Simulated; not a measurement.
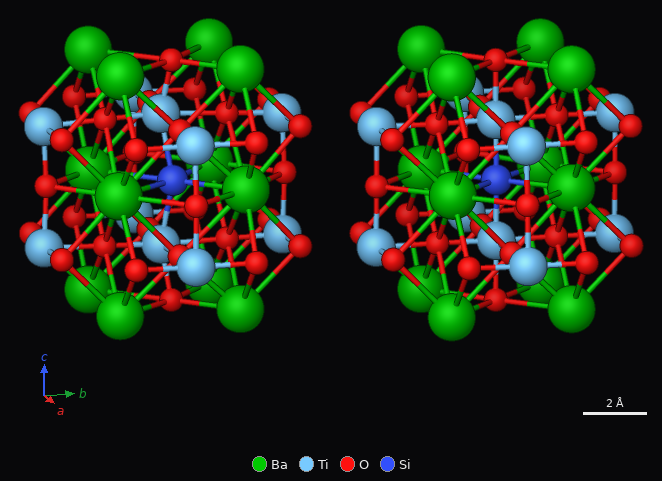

Two geometries of a defect cell of composition Ba8Ti8O23Si (cell charge −2), drawn at one scale. One is the start of a relaxation, the other its converged end. The picture is a ball-and-stick view of the atoms within 5.0 Å of the atom that moves most (axes of the cell of the calculation (origin shifted)), seen slightly off an axis.

Computed with an electronic-structure code, DFT, PBEsol, PAW, plane waves. (plane-wave cutoff 420 eV; k-point mesh 1 × 1 × 1; mesh shifted by (0.25, 0.25, 0.25); collinear spin; atoms relaxed in a fixed cell; force threshold 0.03 eV/Å; at most 80 steps)

Question: Which of the two is the end point?

Answer: The left one is the relaxed one. Over 14 geometry steps the energy falls by 2.225 eV per cell of the calculation. Largest force component: 7.3 eV/Å at the start, 0.03 eV/Å at the end. The Si atom moves most: 0.27 Å along [1 1 0]. Largest moves by element: Si 0.27 Å, Ti 0.24 Å, O 0.23 Å, Ba 0.23 Å. The lattice vectors keep their values. Near-neighbour distances that change, for instance: Ba–Ti 3.418 → 3.851 Å, Ba–Ti 3.476 → 3.857 Å, Ba–Si 2.804 → 3.127 Å, Ba–O 2.811 → 3.108 Å. Among the angles between lasting bonds that change: Ti–O–Ti 178.6° → 155.3°, O–Ti–Si 178.9° → 156.3°, Ti–Si–Ti 178.9° → 156.8°. The program noted that the starting moments weren't kept.

Limits of the set-up: the periodic images lie only 7.9 Å apart, so the values are limited by the cell's size; the cell is charged, on a uniform background, and energies carry no finite-size correction.

Time and hardware: the PBEsol relaxation behind this (40 atoms in its input) took 2.5 min on 7 threads of Arm Neoverse V2. Launch command: `dft run in.yaml --threads 7 --pin off --max-ram 13300MiB --runs-dir r --events-out ev --progress --plain`. The host was shared, so the time is rough. The program was a development build.
